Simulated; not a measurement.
System: rocksalt MgS, space group Fm-3m, 2 atoms in the primitive cell, relaxed with r2SCAN; unstrained, cubic a = 5.203 Å. The cell is strained along z with the other two lengths held; symmetry fixes the atoms. Points keep the names of the unstrained cell; those that the strain makes unlike carry their directions on the cubic axes x, y, z. Level of theory: PBE, built-in PAW set, no spin polarisation, no spin-orbit coupling, 8×8×8 k mesh, 420 eV cutoff, Fermi-Dirac smearing of 0.02 eV.

At 0 % the lowest conduction levels at the points plotted lie 2.79 eV (X [100]/[010]), 2.79 eV (X [001]) and 3.72 eV (Γ) above the valence top at Γ.

How does each level move from 0 % to +4.47 %?

Answer. X [100]/[010] falls by 0.26 eV, X [001] falls by 0.04 eV and Γ falls by 0.44 eV. Unstrained, the X points are equivalent. At +4.47 % the lowest conduction level is 2.53 eV at X [100]/[010] and 2.75 eV at X [001] above the valence top, a splitting of 0.22 eV, or 49 meV for each 1 % of strain on average.

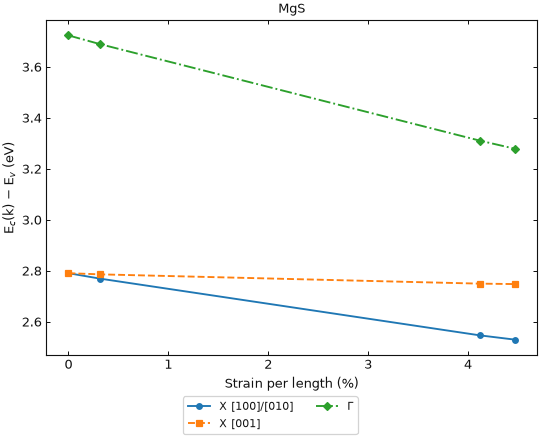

Lowest conduction level at each named k point, counted from the valence-band top at Γ.

```csv
strain,X [100]/[010] (eV),X [001] (eV),Γ (eV)
0 %,2.79,2.79,3.72
+0.32 %,2.77,2.79,3.69
+4.12 %,2.55,2.75,3.31
+4.47 %,2.53,2.75,3.28
```

The strain splits the threefold valence top at Γ, and levels count from its highest part. LDA, GGA and most meta-GGA functionals understate gaps.

Run times: 4 timed runs behind this (PBE single point; inputs of 2 atoms) took 0.46 to 1.2 s of wall time each, on 4 threads of Arm Neoverse V1 (where recorded). Launch command of the longest: `dft run input.yaml --threads 4 --pin off --max-ram 3686MiB --backend cpu --events-out ev --progress --plain --runs-dir out`. Some hosts were shared, so the times are rough. The program was a development build.
